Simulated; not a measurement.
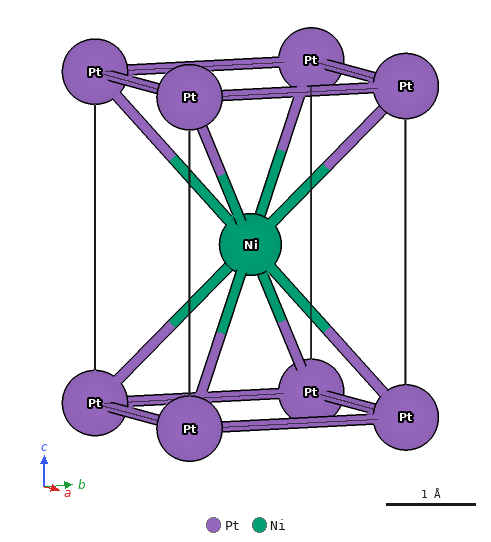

The structure above is drawn in ball-and-stick style and viewed slightly off an axis. The wireframe shows the conventional unit cell. Cell: a = 2.67 Å, b = 2.67 Å, c = 3.78 Å, α = 90.00°, β = 90.00°, γ = 90.00°.

Provenance: a generated cell, made by putting these elements into a known structure type (the compound may or may not exist in this form); not relaxed. It went into a calculation with the program.

**Describe the crystal.**

Formula: NiPt. It belongs to space group P4/mmm (No. 123) and has a primitive tetragonal lattice. Among the common structure types it is CuAu (L1₀) type. The cell has 2 atoms, namely 1 Ni, 1 Pt. The Pt atoms are each bonded to eight Ni and four Pt in a cuboctahedral arrangement (about 2.7 Å to Ni, 2.7 Å to Pt). The neighbours of Ni are eight Pt and four Ni in a cuboctahedral arrangement (about 2.7 Å to Pt, 2.7 Å to Ni). The bonds build a three-dimensional framework.

Theory: DFT, PAW plane waves, PBE, spin-orbit. Numerical settings: a kinetic-energy cutoff of 420 eV, Brillouin-zone sampling on a 10×10×7 mesh, Fermi-Dirac smearing of 0.1 eV, no moments seeded, so the run stays non-magnetic, spinor wavefunctions.

**Is it conducting or gapped at this level?**

No gap: in this calculation bands cross the Fermi level.

**How charged are the atoms, by the Bader scheme?**

Ni +0.33 e; Pt -0.33 e.

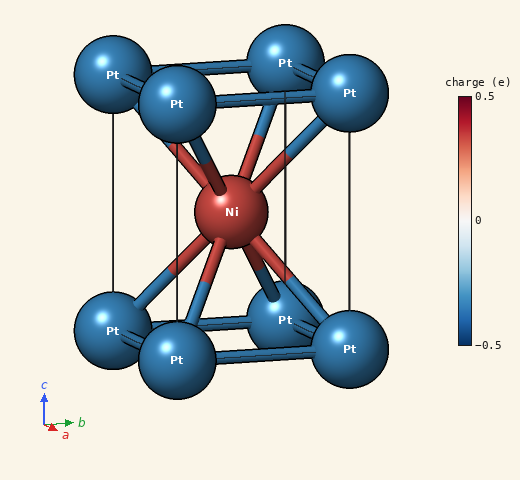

The atoms coloured by those charges. The run's cell of 2 atoms is drawn.

**Are forces and stress small enough to call this relaxed?**

No. All forces vanish to within 0.01 eV/Å. The pressure is -1.0 GPa. The stress isn't hydrostatic: its largest component is 6.0 GPa in size.

Time and hardware: the run behind this (2 atoms in its input) needed 25 s (wall time) on 2 threads (processor not recorded). The program was a development build.
